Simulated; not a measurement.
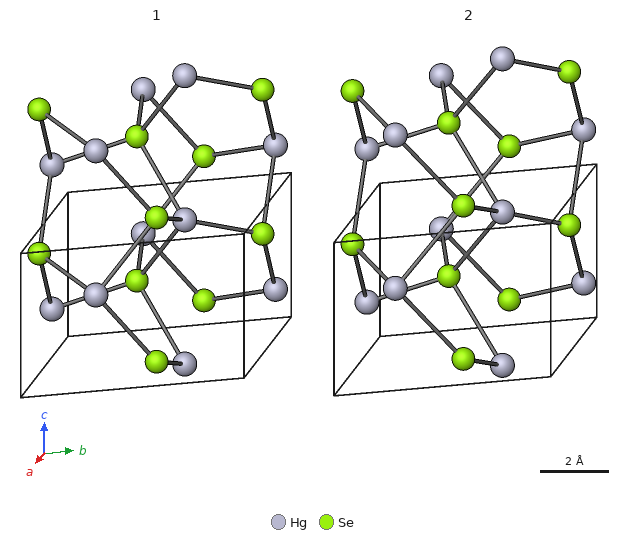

Two geometries of crystalline HgSe (a generated structure, set up in P3_121), drawn at one scale. One is the start of a relaxation, the other its converged end. Style: ball-and-stick. Shown: the cell of the calculation, repeated 1 × 1 × 2 with one cell outlined, slightly off an axis.

All numbers below come from an electronic-structure code, DFT PBE, scalar-relativistic, plane waves, PAW. (plane-wave cutoff 420 eV; k-point mesh 6 × 6 × 10; occupations gaussian; smearing width 0.1 eV; no spin polarisation; cell relaxed at fixed volume; force threshold 0.01 eV/Å; at most 30 steps)

Q: Which of the two is the end point?

A: Structure 2 is the relaxed one. Over 9 accepted moves (11 points after the start) the energy falls by 8.8 meV per atom. The largest force component goes from 0.067 to 0.00038 eV/Å. The pressure goes from −2.13 to −0.64 GPa. The line search rejected the trial step at point 8 of the run, counted from 0. The SCF was repeated once at an unchanged geometry on a basis and grid sized afresh for the cell, which shifted the energy by 0.1 meV per atom at most. The largest moves relative to the cell, 0.37 Å, are those of Hg atoms. Largest moves by element: Hg 0.37 Å, Se 0.08 Å. The drawn cell changes at constant volume: a = b 6.994 → 6.783 Å (−3.0 %), c 4.441 → 4.721 Å (+6.3 %). Near-neighbour distances that change, for instance: Hg–Se 2.923 → 3.180 Å, Hg–Se 2.672 → 2.555 Å. Among the angles between lasting bonds that change: Se–Hg–Se 136.6° → 155.1°, Hg–Se–Hg 108.6° → 92.0°. The space group stays P3_121 (No. 152).

Timing: the PBE fixed-volume relaxation behind this (6 atoms in its input) took 3.3 min on 4 threads of Arm Neoverse V2, with a peak memory of 0.86 GiB. The command was `dft run input.yaml --threads 4 --pin off --max-ram 8192MiB --backend cpu --events-out ev --progress --plain --runs-dir out`. The host was shared with other jobs. The program was a development build.
